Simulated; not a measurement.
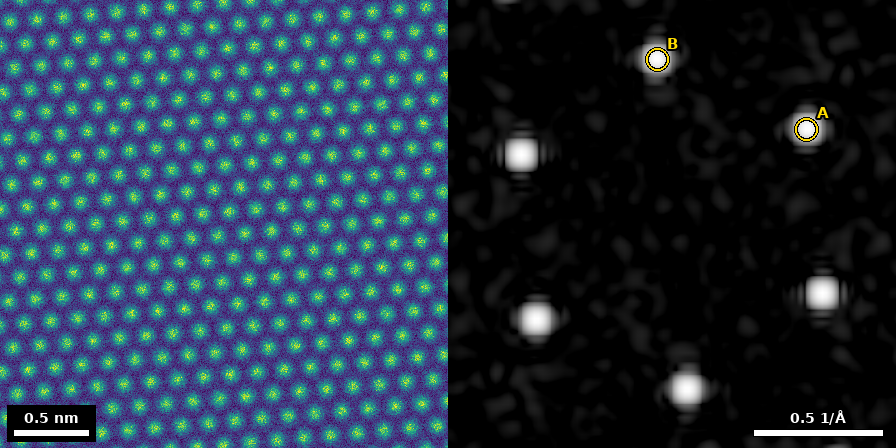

Integrated-DPC-like image of MoN (R3m, No. 160) along [001]. Simulated as the projected potential of neutral atoms (B = 0.8 Å²) blurred by a 0.65 Å probe, the thin-sample limit of integrated differential phase contrast. Shot noise was added. Structure used: the geometry relaxed (final pressure about 20 GPa) with DFT, PAW plane waves, pbe+U; the starting structure was generated, so it need not be a known form of this composition.

The right panel is the modulus of the image's Fourier transform on a logarithmic scale.

a = 3.108 Å, b = 3.108 Å, c = 7.614 Å, α = 90.00°, β = 90.00°, γ = 120.00°

Q: Index the marked spots and give their plane spacings (the zone axis points at the viewer; indices equivalent by symmetry, or all signs reversed, are as good).

A: (1 -2 0), d = 1.55 Å; B: (2 -1 0), d = 1.55 Å. A and B enclose 60°, and every spot obeys the zone law hu + kv + lw = 0 for [001].

Run time: the run behind this (4 atoms in its input) needed 8 min of wall time on 2 threads (processor not recorded). Launch command: `dft run input.yaml --threads 2 --pin off --max-ram 4096MiB --backend cpu --events-out ev --progress --plain --runs-dir out`. The program was a development build.
